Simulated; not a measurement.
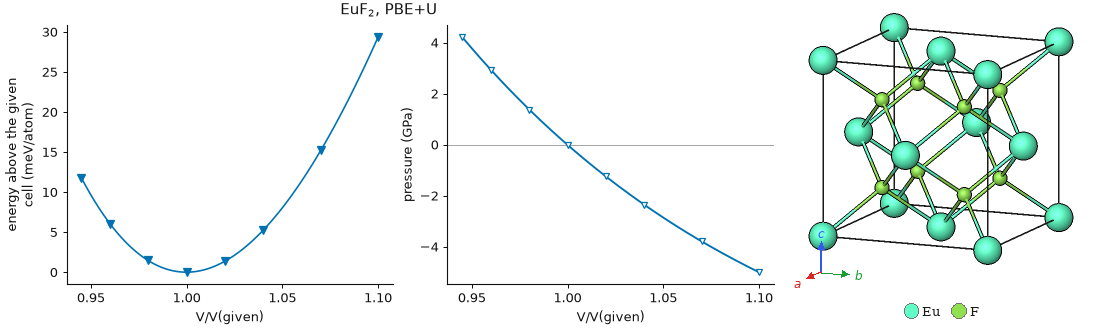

Calculation: plane-wave density functional theory, PAW datasets, Gaussian smearing 0.05 eV: equation of state, the given cell scaled in volume with shape and atoms relaxed at each volume (as far as symmetry leaves them free); third-order Birch-Murnaghan fit. Level: PBE+U, collinear spin. Hubbard U_eff: Eu 6 eV. The state reached is ferromagnetic.

PAW set soft_2; wave cutoff 420 eV; k mesh 8×8×8.

Cell as given: a = 4.179 Å, b = 4.179 Å, c = 4.179 Å, α = 59.94°, β = 59.94°, γ = 59.94°; 3 atoms.

Caption: Energy above the given cell and pressure against V/V(given) for EuF₂, space group Fm-3m (No. 225) (cell built by us, not taken from a database). The conventional cell is drawn beside the plot.

V(given) is 17.17 Å³/atom.

A third-order Birch–Murnaghan fit gives V0 = 17.17 Å³/atom, B0 = 65.5 GPa and B′ = 4.7. The energy above the given cell is 11.79 meV/atom at V/V(given) 0.945 and 29.35 meV/atom at 1.100; the lowest computed point is at V/V(given) 1.000 (0.00 meV/atom), in a single well. The pressure falls from 4.217 GPa at V/V(given) 0.945 to −5.000 GPa at 1.100, and changes sign near 1.000.

Limits of the calculation: no dispersion term, layers or molecules are underbound; not tested for a lower state; state of the open shells carried from another run.

Input of one of the runs behind the figure:
```
crystal:
  lattice:
    - [2.101166928, 1.2131092914, 3.4361506866]
    - [-2.101166928, 1.2131092914, 3.4361506866]
    - [0.0, -2.4262185831, 3.4361506865]
  atoms:
    - { symbol: Eu, position: [0.0, 0.0, 0.0], spin: 7.47 }
    - { symbol: F, position: [0.249889381, 0.249889381, 0.249889381] }
    - { symbol: F, position: [0.750110619, 0.750110619, 0.750110619] }
basis:
  ecutwfc: 420
  ecutrho_ratio: 4
kpoints:
  mp_grid: { grid: [8, 8, 8] }
hamiltonian:
  xc: pbe
  hubbard:
    sites:
      - { species: Eu, l: f, u_eff: 6.0, starting_ns: start.occupation_matrices }
    ns_hold: { iters: 6 }
scf:
  occupations: { method: gaussian, width: 0.05 }
  lower_state_search: "off"
output:
  forces: true
  stress: true
  eigenvalues: true
  populations: true
magnetization:
  spin_polarized: true
relax:
  f_tol: 0.01
  max_steps: 40
  cell: { stress_tol: 0.1, fix: [volume] }
```

Run as:
```bash
dft run input.yaml --threads 2 --pin off --max-ram 2662MiB --backend cpu --events-out ev --progress --plain --runs-dir out
```

Cost: 8 of the runs behind this (inputs of 3 atoms) needed 15 to 29 s of wall time each (median 17 s), on 2 threads of Arm Neoverse V1. The hosts were shared, so the times are rough. The program was a development build.
